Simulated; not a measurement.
**Molecular dynamics, with input and output: SiC (part 1 of 2)**

The run: molecular dynamics of SiC (Pm-3m, 24 atoms in the cell). Method and program: DFT, r2SCAN, plane waves, PAW, no spin polarisation.

The structure was built on a prototype by a generator. The geometry comes from this level: r2SCAN. It belongs to a series of runs on one base structure; here: npt_langevin at 300 K. Figures and captions count atoms from 1; the log counts them from 0 in places.

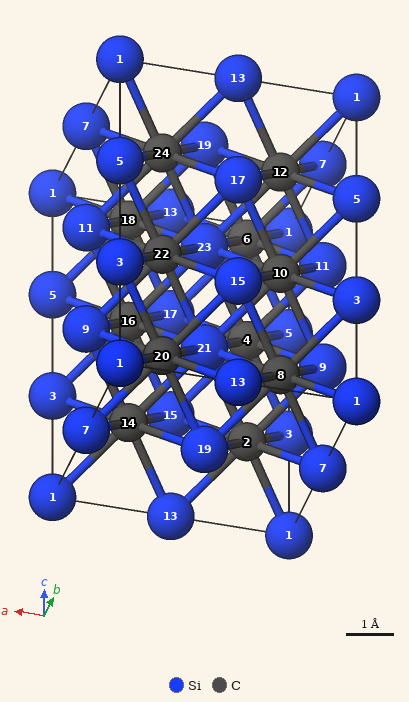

The structure as given in the input (ball-and-stick view of the cell of the calculation, seen at an oblique angle; atoms are numbered from 1 in the order of the input).

The input:
```yaml
crystal:
  lattice:
    - [5.240245732, 0.0, 0.0]
    - [0.0, 5.240245732, 0.0]
    - [0.0, 0.0, 7.860368598]
  atoms:
    - { symbol: Si, position: [0.0, 0.0, 0.0] }
    - { symbol: C, position: [0.25, 0.25, 0.1666666667] }
    - { symbol: Si, position: [0.0, 0.0, 0.3333333333] }
    - { symbol: C, position: [0.25, 0.25, 0.5] }
    - { symbol: Si, position: [0.0, 0.0, 0.6666666667] }
    - { symbol: C, position: [0.25, 0.25, 0.8333333333] }
    - { symbol: Si, position: [0.0, 0.5, 0.0] }
    - { symbol: C, position: [0.25, 0.75, 0.1666666667] }
    - { symbol: Si, position: [0.0, 0.5, 0.3333333333] }
    - { symbol: C, position: [0.25, 0.75, 0.5] }
    - { symbol: Si, position: [0.0, 0.5, 0.6666666667] }
    - { symbol: C, position: [0.25, 0.75, 0.8333333333] }
    - { symbol: Si, position: [0.5, 0.0, 0.0] }
    - { symbol: C, position: [0.75, 0.25, 0.1666666667] }
    - { symbol: Si, position: [0.5, 0.0, 0.3333333333] }
    - { symbol: C, position: [0.75, 0.25, 0.5] }
    - { symbol: Si, position: [0.5, 0.0, 0.6666666667] }
    - { symbol: C, position: [0.75, 0.25, 0.8333333333] }
    - { symbol: Si, position: [0.5, 0.5, 0.0] }
    - { symbol: C, position: [0.75, 0.75, 0.1666666667] }
    - { symbol: Si, position: [0.5, 0.5, 0.3333333333] }
    - { symbol: C, position: [0.75, 0.75, 0.5] }
    - { symbol: Si, position: [0.5, 0.5, 0.6666666667] }
    - { symbol: C, position: [0.75, 0.75, 0.8333333333] }
kpoints:
  mp_grid: { grid: [4, 4, 2] }
hamiltonian:
  xc: r2scan
scf:
  occupations: { method: fermi_dirac, width: 0.026 }
md:
  ensemble: npt_langevin
  temperature: 300
  timestep: 1.5
  n_steps: 40
  initial_velocities: maxwell_boltzmann
  seed: 3343
```

Launched with:
```bash
dft run input.yaml --threads 4 --pin off --max-ram 3686MiB --backend cpu --events-out ev --progress --plain --runs-dir out
```

Log:
```
Warning: md: disabling space-group detection — thermal motion breaks the input geometry's symmetry, so no spatial operation reduces the k-mesh or symmetrises the density; time reversal is kept, so that k and −k are solved as one point where they differ and the mesh holds both, and exact exchange and, on two spinor components, a DFT+U term hold to it where the run has them: on two components no moment then forms, and a state that bears one, which a typed moment (crystal.atoms[].spin; refused beside efield: under a hybrid functional) reaches, can lie lower, under hf by electronvolts; crystal.symmetry.detect: false (a key that needs symmetry detection or time reversal refuses this as the deck is read) with time_reversal: false beside it drops time reversal too
Engine: dft, x86_64-unknown-linux-gnu
Pseudopotentials: kind: paw
Pseudopotential: Si, paw, valence charge 4, recommended cutoff 500 eV (meta_gga), Si.paw
Pseudopotential: C, paw, valence charge 4, recommended cutoff 500 eV (meta_gga), C.paw
Functional definition: r2SCAN
  parameter k0 = 0.174
  parameter k1 = 0.065
  parameter a1 = 4.9479
  exchange = r2scan_x(k0 = k0, k1 = k1, a1 = a1)
  correlation = r2scan_c
Crystal: 24 atoms, lattice volume = 215.847 Å³
Basis set: ecut = 500 eV (smoothed over ±3.0 %; plane waves to 520.2 eV, density to 2080.8 eV), 5825 PW (Γ), exchange–correlation on 160×160×240 points (64 copies of the dense FFT grid, shifted against one another)
Bands: 72, of which v1, the nominal top of the filled ones, is band 48 counted from 1 (47 counted from 0)
Symmetry: 1 space group operations
k-points: 20 of 32 (time reversal used)
Non-local potential: Si, projectors of the file, l = 0: 2, l = 1: 2, l = 2: 2
Non-local potential: C, projectors of the file, l = 0: 2, l = 1: 2, l = 2: 1
PAW form: soft (Blöchl's): semilocal exchange-correlation on the pseudo side does not see the compensation charge
PAW frozen core: Si, regenerated for the run's functional (the file was generated under x = pbe(κ = 0.804, μ = 0.2195149727645171), c = pbe(β = 0.06672455060314922))
PAW frozen core: C, regenerated for the run's functional (the file was generated under x = pbe(κ = 0.804, μ = 0.2195149727645171), c = pbe(β = 0.06672455060314922))
PAW one-centre angular grid: Si, 302 points (default); XC on 160 Gauss nodes
PAW one-centre angular grid: C, 302 points (default); XC on 239 of its mesh's 2573 points in the sphere
Initial density: superposition of atomic densities (neutral atoms: chi_scale 0, normalization atom), corrected by the library's trained network
Initial wavefunctions: pseudopotential atomic-orbital guess
Functional: x = r2scan, c = r2scan; τ floored in thin density (d = 2e-4 eV/Å³)
SCF iter   1: F=—  HF=-10639.436925 eV  |F-HF|=—  |Δ(HF+E_count)|=         —  Δρ=1.88e-2  dr2=7.65e-1  dr2_τ=4.35e-1  ethr=1.77e-3  ⟨swp⟩=5.5  Hψ=5764  notcnv=0  defer=127
preconditioner: auto → Resta (q_TF=auto, 2.384 Å⁻¹)  ε∞=6.4  [insulator: Δε(μ)=0.080 eV  Ē_g=10.687 eV  σ=0.026 eV  W_gap=0.59  n_scr=44 (ndim 8)  ℏωp=24.8 eV  f_vac=0.000  D(μ)=14.54/eV (n_scr^D=152)  ε∞_Penn≈6.4]
SCF iter   2: F=—  HF=-10639.798131 eV  |F-HF|=—  |Δ(HF+E_count)|=   3.61e-1  Δρ=4.60e-3  dr2=2.80e-2  dr2_τ=1.96e-2  ethr=7.97e-4  ⟨swp⟩=2.4  Hψ=2634  notcnv=0  defer=302
preconditioner: auto → Kerker (q_TF=auto, 2.384 Å⁻¹)  [metal: Δε(μ)=0.009 eV  Ē_g=10.663 eV  σ=0.026 eV  W_gap=0.08  n_scr=44 (ndim 8)  ℏωp=24.8 eV  f_vac=0.000  D(μ)=29.78/eV (n_scr^D=460)]
SCF iter   3: F=—  HF=-10639.803493 eV  |F-HF|=—  |Δ(HF+E_count)|=   5.36e-3  Δρ=2.83e-3  dr2=1.09e-2  dr2_τ=8.36e-5  ethr=2.92e-5  ⟨swp⟩=1.3  Hψ=1182  notcnv=0  defer=302
SCF iter   4: F=—  HF=-10639.804049 eV  |F-HF|=—  |Δ(HF+E_count)|=   5.56e-4  Δρ=2.80e-4  dr2=1.19e-4  dr2_τ=3.20e-6  ethr=1.13e-5  ⟨swp⟩=2.8  Hψ=2174  notcnv=0  defer=302
SCF iter   5: F=—  HF=-10639.804087 eV  |F-HF|=—  |Δ(HF+E_count)|=   3.83e-5  Δρ=1.09e-4  dr2=3.28e-5  dr2_τ=1.83e-6  ethr=1.24e-7  ⟨swp⟩=2.0  Hψ=2104  notcnv=0  defer=302
SCF iter   6: F=—  HF=-10639.804105 eV  |F-HF|=—  |Δ(HF+E_count)|=   1.82e-5  Δρ=5.04e-5  dr2=1.39e-5  dr2_τ=7.51e-7  ethr=3.42e-8  ⟨swp⟩=2.6  Hψ=2098  notcnv=0  defer=302
SCF iter   7: F=—  HF=-10639.804016 eV  |F-HF|=—  |Δ(HF+E_count)|=   8.90e-5  Δρ=6.66e-6  dr2=7.16e-8  dr2_τ=5.80e-9  ethr=1.45e-8  ⟨swp⟩=1.1  Hψ=1141  notcnv=0  defer=302
SCF iter   8: F=-10639.804016 eV  HF=-10639.804016 eV  |F-HF|=2.34e-9  |Δ(HF+E_count)|=   5.24e-8  Δρ=2.18e-6  dr2=1.08e-8  dr2_τ=7.56e-10  ethr=2.50e-11  ⟨swp⟩=4.2  Hψ=4442  notcnv=0
SCF 1 converged in 8 iterations: F = -10639.804016 eV  dr2 = 1.08e-8
  greatest PAW one-centre occupation: 0.717 electrons in one spin orbital (limit 2), on the C atom at site 19 (counted from 0), in its partial waves of l = 0
md step     0: t =     0.00 fs  T =   287.5 K  F+E_penalty+E_count = -10639.80401625 eV  E_kin = 0.891894 eV  conserved = -10639.05106565 eV  P_inst = 0.4597 GPa  V = 215.8471 Å³  selection 1  (8 SCF iters)
Crystal: 24 atoms, lattice volume = 215.877 Å³
Initial density: handed on by an earlier stage of this run
Initial wavefunctions: those handed on with the density
iter 1 solved again at ethr=5.54e-5 eV; its pass at ethr=3.10e-3 eV (dr2=5.32e-2 eV) is discarded
SCF iter   1: F=—  HF=-10639.815006 eV  |F-HF|=—  |Δ(HF+E_count)|=         —  Δρ=2.80e-3  dr2=4.83e-2  dr2_τ=1.24e-2  ethr=5.54e-5  ⟨swp⟩=7.3  Hψ=7357  notcnv=0  defer=19
preconditioner: auto → Kerker (q_TF=auto, 2.384 Å⁻¹)  [metal: Δε(μ)=0.000 eV  Ē_g=10.625 eV  σ=0.026 eV  W_gap=0.00  n_scr=44 (ndim 8)  ℏωp=24.8 eV  f_vac=0.000  D(μ)=26.32/eV (n_scr^D=374)]
SCF iter   2: F=—  HF=-10639.813164 eV  |F-HF|=—  |Δ(HF+E_count)|=   1.84e-3  Δρ=1.50e-3  dr2=7.01e-3  dr2_τ=1.44e-3  ethr=5.04e-5  ⟨swp⟩=2.7  Hψ=1847  notcnv=0  defer=28
SCF iter   3: F=—  HF=-10639.812576 eV  |F-HF|=—  |Δ(HF+E_count)|=   5.88e-4  Δρ=7.72e-4  dr2=1.72e-3  dr2_τ=4.71e-5  ethr=7.30e-6  ⟨swp⟩=1.4  Hψ=1441  notcnv=0  defer=28
SCF iter   4: F=—  HF=-10639.812328 eV  |F-HF|=—  |Δ(HF+E_count)|=   2.48e-4  Δρ=3.09e-4  dr2=3.22e-4  dr2_τ=1.68e-5  ethr=1.79e-6  ⟨swp⟩=2.4  Hψ=2099  notcnv=0  defer=27
SCF iter   5: F=—  HF=-10639.812273 eV  |F-HF|=—  |Δ(HF+E_count)|=   5.46e-5  Δρ=8.49e-5  dr2=1.34e-5  dr2_τ=1.13e-6  ethr=3.36e-7  ⟨swp⟩=2.2  Hψ=2064  notcnv=0  defer=27
SCF iter   6: F=—  HF=-10639.812240 eV  |F-HF|=—  |Δ(HF+E_count)|=   3.33e-5  Δρ=3.84e-5  dr2=4.23e-6  dr2_τ=4.96e-7  ethr=1.39e-8  ⟨swp⟩=2.6  Hψ=2276  notcnv=0  defer=27
SCF iter   7: F=—  HF=-10639.812240 eV  |F-HF|=—  |Δ(HF+E_count)|=   5.05e-8  Δρ=8.31e-6  dr2=2.53e-7  dr2_τ=1.43e-8  ethr=4.40e-9  ⟨swp⟩=2.1  Hψ=2086  notcnv=0  defer=27
SCF iter   8: F=—  HF=-10639.812240 eV  |F-HF|=—  |Δ(HF+E_count)|=   1.02e-8  Δρ=2.74e-6  dr2=2.50e-8  dr2_τ=1.70e-9  ethr=2.64e-10  ⟨swp⟩=2.2  Hψ=2131  notcnv=0  defer=27
SCF iter   9: F=-10639.812240 eV  HF=-10639.812240 eV  |F-HF|=1.15e-8  |Δ(HF+E_count)|=   6.18e-9  Δρ=1.88e-6  dr2=1.57e-8  dr2_τ=1.20e-9  ethr=2.50e-11  ⟨swp⟩=3.6  Hψ=3543  notcnv=0
SCF 2 converged in 9 iterations: F = -10639.812240 eV  dr2 = 1.57e-8
  greatest PAW one-centre occupation: 0.718 electrons in one spin orbital (limit 2), on the C atom at site 5 (counted from 0), in its partial waves of l = 0
md step     1: t =     1.50 fs  T =   305.7 K  F+E_penalty+E_count = -10639.81224023 eV  E_kin = 0.948229 eV  conserved = -10639.05153362 eV  P_inst = 0.4891 GPa  V = 215.8767 Å³  selection 1  (9 SCF iters)
[... from here on the SCF iterations and repeated set-up lines of each step are left out, up to the last step ...]
SCF 3 converged in 8 iterations: F = -10639.833068 eV  dr2 = 1.36e-8
md step     2: t =     3.00 fs  T =   295.1 K  F+E_penalty+E_count = -10639.83306770 eV  E_kin = 0.915594 eV  conserved = -10639.05193997 eV  P_inst = 0.4858 GPa  V = 215.9616 Å³  selection 1  (8 SCF iters)
SCF 4 converged in 8 iterations: F = -10639.862264 eV  dr2 = 6.54e-9
md step     3: t =     4.50 fs  T =   294.7 K  F+E_penalty+E_count = -10639.86226371 eV  E_kin = 0.914097 eV  conserved = -10639.05197996 eV  P_inst = 0.5383 GPa  V = 216.0274 Å³  selection 1  (8 SCF iters)
SCF 5 converged in 8 iterations: F = -10639.898625 eV  dr2 = 4.19e-9
md step     4: t =     6.00 fs  T =   299.0 K  F+E_penalty+E_count = -10639.89862542 eV  E_kin = 0.927584 eV  conserved = -10639.05210949 eV  P_inst = 0.6563 GPa  V = 216.0365 Å³  selection 1  (8 SCF iters)
SCF 6 converged in 6 iterations: F = -10639.940617 eV  dr2 = 1.85e-8
md step     5: t =     7.50 fs  T =   299.1 K  F+E_penalty+E_count = -10639.94061735 eV  E_kin = 0.927941 eV  conserved = -10639.05209133 eV  P_inst = 0.7924 GPa  V = 216.0239 Å³  selection 1  (6 SCF iters)
SCF 7 converged in 6 iterations: F = -10639.989249 eV  dr2 = 3.83e-9
md step     6: t =     9.00 fs  T =   321.8 K  F+E_penalty+E_count = -10639.98924885 eV  E_kin = 0.998415 eV  conserved = -10639.05202800 eV  P_inst = 0.9780 GPa  V = 216.0061 Å³  selection 1  (6 SCF iters)
SCF 8 converged in 6 iterations: F = -10640.050691 eV  dr2 = 5.11e-9
md step     7: t =    10.50 fs  T =   352.2 K  F+E_penalty+E_count = -10640.05069086 eV  E_kin = 1.092683 eV  conserved = -10639.05149096 eV  P_inst = 1.2035 GPa  V = 215.9819 Å³  selection 1  (6 SCF iters)
SCF 9 converged in 6 iterations: F = -10640.132587 eV  dr2 = 4.12e-9
md step     8: t =    12.00 fs  T =   377.8 K  F+E_penalty+E_count = -10640.13258747 eV  E_kin = 1.171957 eV  conserved = -10639.05098289 eV  P_inst = 1.4329 GPa  V = 215.9645 Å³  selection 1  (6 SCF iters)
SCF 10 converged in 6 iterations: F = -10640.243208 eV  dr2 = 8.90e-9
md step     9: t =    13.50 fs  T =   428.4 K  F+E_penalty+E_count = -10640.24320752 eV  E_kin = 1.329121 eV  conserved = -10639.05022860 eV  P_inst = 1.6920 GPa  V = 215.9846 Å³  selection 1  (6 SCF iters)
SCF 11 converged in 8 iterations: F = -10640.391515 eV  dr2 = 6.77e-9
md step    10: t =    15.00 fs  T =   462.9 K  F+E_penalty+E_count = -10640.39151538 eV  E_kin = 1.435909 eV  conserved = -10639.04986712 eV  P_inst = 1.9088 GPa  V = 216.0432 Å³  selection 1  (8 SCF iters)
SCF 12 converged in 6 iterations: F = -10640.586641 eV  dr2 = 1.02e-8
md step    11: t =    16.50 fs  T =   513.9 K  F+E_penalty+E_count = -10640.58664082 eV  E_kin = 1.594239 eV  conserved = -10639.04914283 eV  P_inst = 2.1288 GPa  V = 216.1358 Å³  selection 1  (6 SCF iters)
SCF 13 converged in 6 iterations: F = -10640.842753 eV  dr2 = 3.40e-9
md step    12: t =    18.00 fs  T =   581.6 K  F+E_penalty+E_count = -10640.84275303 eV  E_kin = 1.804312 eV  conserved = -10639.04855575 eV  P_inst = 2.3628 GPa  V = 216.2560 Å³  selection 1  (6 SCF iters)
SCF 14 converged in 7 iterations: F = -10641.171684 eV  dr2 = 1.81e-9
md step    13: t =    19.50 fs  T =   651.1 K  F+E_penalty+E_count = -10641.17168448 eV  E_kin = 2.019790 eV  conserved = -10639.04732757 eV  P_inst = 2.6035 GPa  V = 216.3935 Å³  selection 1  (7 SCF iters)
SCF 15 converged in 7 iterations: F = -10641.595407 eV  dr2 = 2.30e-9
md step    14: t =    21.00 fs  T =   811.9 K  F+E_penalty+E_count = -10641.59540686 eV  E_kin = 2.518557 eV  conserved = -10639.04688592 eV  P_inst = 2.9725 GPa  V = 216.5334 Å³  selection 1  (7 SCF iters)
SCF 16 converged in 7 iterations: F = -10642.134028 eV  dr2 = 3.06e-9
md step    15: t =    22.50 fs  T =   996.5 K  F+E_penalty+E_count = -10642.13402829 eV  E_kin = 3.091293 eV  conserved = -10639.04648723 eV  P_inst = 3.3992 GPa  V = 216.6794 Å³  selection 1  (7 SCF iters)
SCF 17 converged in 7 iterations: F = -10642.793093 eV  dr2 = 7.27e-9
md step    16: t =    24.00 fs  T =  1184.6 K  F+E_penalty+E_count = -10642.79309332 eV  E_kin = 3.674977 eV  conserved = -10639.04718152 eV  P_inst = 3.8789 GPa  V = 216.8437 Å³  selection 1  (7 SCF iters)
SCF 18 converged in 6 iterations: F = -10643.577625 eV  dr2 = 2.33e-8
md step    17: t =    25.50 fs  T =  1421.9 K  F+E_penalty+E_count = -10643.57762490 eV  E_kin = 4.410970 eV  conserved = -10639.04755538 eV  P_inst = 4.5312 GPa  V = 217.0253 Å³  selection 1  (6 SCF iters)
SCF 19 converged in 7 iterations: F = -10644.477394 eV  dr2 = 3.13e-9
md step    18: t =    27.00 fs  T =  1661.2 K  F+E_penalty+E_count = -10644.47739413 eV  E_kin = 5.153504 eV  conserved = -10639.04940571 eV  P_inst = 5.2201 GPa  V = 217.2567 Å³  selection 1  (7 SCF iters)
SCF 20 converged in 7 iterations: F = -10645.467899 eV  dr2 = 4.77e-9
md step    19: t =    28.50 fs  T =  1935.5 K  F+E_penalty+E_count = -10645.46789886 eV  E_kin = 6.004537 eV  conserved = -10639.05160484 eV  P_inst = 6.0219 GPa  V = 217.5865 Å³  selection 1  (7 SCF iters)
SCF 21 converged in 9 iterations: F = -10646.517868 eV  dr2 = 3.65e-9
md step    20: t =    30.00 fs  T =  2208.0 K  F+E_penalty+E_count = -10646.51786834 eV  E_kin = 6.849862 eV  conserved = -10639.05711876 eV  P_inst = 6.9906 GPa  V = 218.0076 Å³  selection 1  (9 SCF iters)
SCF 22 converged in 7 iterations: F = -10647.584023 eV  dr2 = 5.61e-9
md step    21: t =    31.50 fs  T =  2522.1 K  F+E_penalty+E_count = -10647.58402340 eV  E_kin = 7.824262 eV  conserved = -10639.06214713 eV  P_inst = 8.2184 GPa  V = 218.5021 Å³  selection 1  (7 SCF iters)
SCF 23 converged in 7 iterations: F = -10648.626435 eV  dr2 = 4.84e-9
md step    22: t =    33.00 fs  T =  2753.4 K  F+E_penalty+E_count = -10648.62643480 eV  E_kin = 8.541665 eV  conserved = -10639.06439097 eV  P_inst = 9.3946 GPa  V = 219.1243 Å³  selection 1  (7 SCF iters)
SCF 24 converged in 7 iterations: F = -10649.603213 eV  dr2 = 4.34e-9
md step    23: t =    34.50 fs  T =  3016.0 K  F+E_penalty+E_count = -10649.60321345 eV  E_kin = 9.356321 eV  conserved = -10639.06823125 eV  P_inst = 10.6961 GPa  V = 219.9013 Å³  selection 1  (7 SCF iters)
SCF 25 converged in 7 iterations: F = -10650.469774 eV  dr2 = 8.09e-9
md step    24: t =    36.00 fs  T =  3159.8 K  F+E_penalty+E_count = -10650.46977368 eV  E_kin = 9.802453 eV  conserved = -10639.07107218 eV  P_inst = 11.9520 GPa  V = 220.8024 Å³  selection 1  (7 SCF iters)
SCF 26 converged in 7 iterations: F = -10651.199780 eV  dr2 = 7.99e-9
md step    25: t =    37.50 fs  T =  3315.7 K  F+E_penalty+E_count = -10651.19978013 eV  E_kin = 10.286249 eV  conserved = -10639.07065000 eV  P_inst = 13.3171 GPa  V = 221.8647 Å³  selection 1  (7 SCF iters)
SCF 27 converged in 7 iterations: F = -10651.813198 eV  dr2 = 7.96e-9
md step    26: t =    39.00 fs  T =  3452.9 K  F+E_penalty+E_count = -10651.81319789 eV  E_kin = 10.711657 eV  conserved = -10639.07056886 eV  P_inst = 14.5985 GPa  V = 223.1529 Å³  selection 1  (7 SCF iters)
SCF 28 converged in 7 iterations: F = -10652.335224 eV  dr2 = 1.36e-8
md step    27: t =    40.50 fs  T =  3394.4 K  F+E_penalty+E_count = -10652.33522377 eV  E_kin = 10.530331 eV  conserved = -10639.06732385 eV  P_inst = 15.3145 GPa  V = 224.6930 Å³  selection 1  (7 SCF iters)
SCF 29 converged in 7 iterations: F = -10652.791918 eV  dr2 = 5.21e-9
md step    28: t =    42.00 fs  T =  3422.9 K  F+E_penalty+E_count = -10652.79191789 eV  E_kin = 10.618661 eV  conserved = -10639.06532233 eV  P_inst = 15.8244 GPa  V = 226.4680 Å³  selection 1  (7 SCF iters)
SCF 30 converged in 7 iterations: F = -10653.228098 eV  dr2 = 4.79e-9
md step    29: t =    43.50 fs  T =  3384.4 K  F+E_penalty+E_count = -10653.22809842 eV  E_kin = 10.499151 eV  conserved = -10639.06091928 eV  P_inst = 15.8910 GPa  V = 228.4554 Å³  selection 1  (7 SCF iters)
SCF 31 converged in 9 iterations: F = -10653.708218 eV  dr2 = 3.71e-9
md step    30: t =    45.00 fs  T =  3416.0 K  F+E_penalty+E_count = -10653.70821835 eV  E_kin = 10.597184 eV  conserved = -10639.05859654 eV  P_inst = 15.5060 GPa  V = 230.7074 Å³  selection 1  (9 SCF iters)
SCF 32 converged in 10 iterations: F = -10654.258489 eV  dr2 = 1.17e-8
md step    31: t =    46.50 fs  T =  3403.3 K  F+E_penalty+E_count = -10654.25848921 eV  E_kin = 10.557983 eV  conserved = -10639.05872986 eV  P_inst = 14.4611 GPa  V = 233.2694 Å³  selection 2  (10 SCF iters)
SCF 33 converged in 9 iterations: F = -10654.880620 eV  dr2 = 2.77e-9
md step    32: t =    48.00 fs  T =  3403.5 K  F+E_penalty+E_count = -10654.88062034 eV  E_kin = 10.558538 eV  conserved = -10639.06040063 eV  P_inst = 12.8855 GPa  V = 236.1148 Å³  selection 2  (9 SCF iters)
SCF 34 converged in 8 iterations: F = -10655.537439 eV  dr2 = 1.72e-8
md step    33: t =    49.50 fs  T =  3463.1 K  F+E_penalty+E_count = -10655.53743932 eV  E_kin = 10.743290 eV  conserved = -10639.06610106 eV  P_inst = 10.9468 GPa  V = 239.2047 Å³  selection 2  (8 SCF iters)
SCF 35 converged in 7 iterations: F = -10656.145335 eV  dr2 = 4.26e-9
md step    34: t =    51.00 fs  T =  3474.3 K  F+E_penalty+E_count = -10656.14533467 eV  E_kin = 10.778144 eV  conserved = -10639.07209155 eV  P_inst = 8.7277 GPa  V = 242.5042 Å³  selection 2  (7 SCF iters)
SCF 36 converged in 7 iterations: F = -10656.608247 eV  dr2 = 1.28e-8
```

Run time: the r2SCAN dynamics run behind this (24 atoms in its input) took 5.1 min of wall time on 4 threads of AMD EPYC 9R14 (Zen 4), with a peak memory of 1.6 GiB. The host was shared, so the time is rough. The program was a development build.
